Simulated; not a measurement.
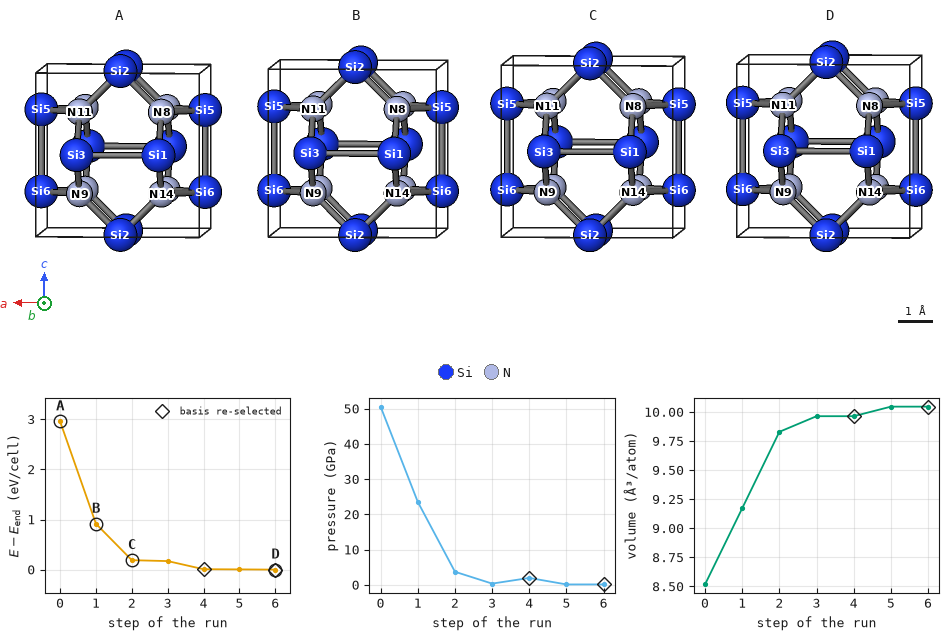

Frames of a relaxation of crystalline Si$_{3}$N$_{4}$ (a generated structure, set up in Pm-3n) (coarse preliminary run), marked on the history of the run. The picture is a ball-and-stick view of the cell of the calculation, seen from a free direction.

Level of theory: DFT PBE, scalar-relativistic, plane waves, PAW. Settings: plane-wave cutoff 420 eV; k-point mesh 4 × 4 × 4; occupations gaussian; smearing width 0.1 eV; no spin polarisation; cell and atoms relaxed; force threshold 0.04 eV/Å; at most 70 steps.

What happens along the run?

After 4 accepted moves (6 points after the start) the energy has fallen by 2.956 eV per cell of the calculation. All forces vanish by symmetry, so only the cell relaxes. The pressure goes from 50.58 to 0.14 GPa. The SCF was repeated twice at an unchanged geometry on a basis and grid sized afresh for the cell, which shifted the energy by 0.162 eV per cell of the calculation at most. The atoms keep their places relative to the cell (all moves are under 0.005 Å). Cell: a = b = c 4.922 → 5.201 Å (+5.7 %). Volume +18.0 %. Some distances before and after: Si–Si 2.461 → 2.600 Å, N–Si 1.740 → 1.839 Å. The space group stays Pm-3n (No. 223). Energy changes below include the shifts from bases selected anew. From step 0 to 1: volume +7.7 %, energy −2.042 eV per cell of the calculation. From step 1 to 2: volume +7.2 %, energy −0.726 eV per cell of the calculation. From step 2 to 6: volume +2.2 %, energy −0.188 eV per cell of the calculation.

```
step  E − E(0), meV/atom  pressure, GPa  volume, Å³/atom                      note
   0                0.00          50.58            8.517                          
   1             -145.87          23.56            9.172                          
   2             -197.71           3.73            9.830                          
   3             -198.99           0.37            9.964                          
   4             -210.59           1.98            9.964  same geometry, new basis
   5             -210.83           0.13           10.046                          
   6             -211.16           0.14           10.046  same geometry, new basis
```

Time and hardware: the PBE cell relaxation behind this (14 atoms in its input) took 30 s on one thread of Intel Xeon Platinum 8259CL (Skylake/Cascade Lake), with a peak memory of 0.45 GiB. Command: `dft run input.yaml --threads 1 --pin off --max-ram 2560MiB --backend cpu --events-out ev --progress --plain --runs-dir out`. The host was shared with other jobs. The program was a development build.
